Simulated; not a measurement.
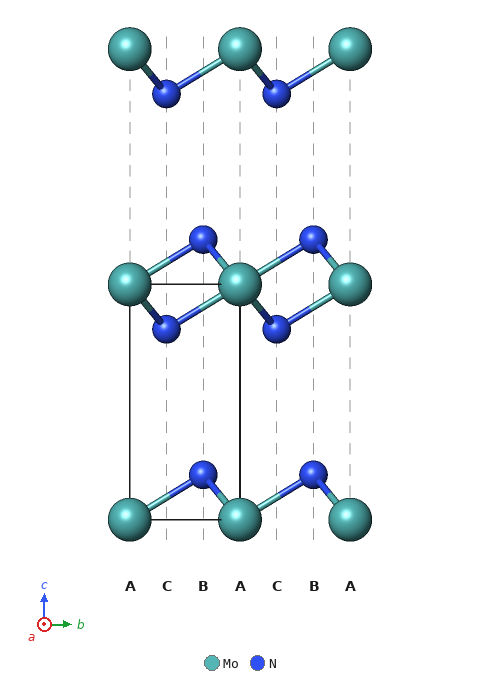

Projection along an edge of the hexagonal mesh, stacking direction c upwards. The dashed lines mark the three columns A (0, 0), B (1/3, 2/3) and C (2/3, 1/3). The sequence starts with the first layer at or above the cell's origin.

The compound is MoN₂ (space group P-3m1, No. 164), taken as coordinates from a relaxation with DFT, PBE, PAW with the program's default frozen-core files, scalar-relativistic; the starting structure was generated, so it need not be a known form of this composition.

List the layers of one repeat.

Answer. Mo(A) – N(B) – N(C) (three layers in 5.53 Å).

How are the N layers alone stacked?

Answer. N layers alone: BC, the hexagonal type.

Which positions between or in the N layers do the other atoms fill?

Answer. Mo: one octahedral site (per hexagonal cell). One of the two gaps between N layers is empty, 3.42 Å wide.

What short polytype symbol fits?

Answer. Polytype symbol 1T, the symbol of a layered MX2 polytype (number of slabs in the repeat and lattice).

Run time: the run behind this (3 atoms in its input) took 3.7 min of wall time on one thread (processor not recorded). The program was a development build.
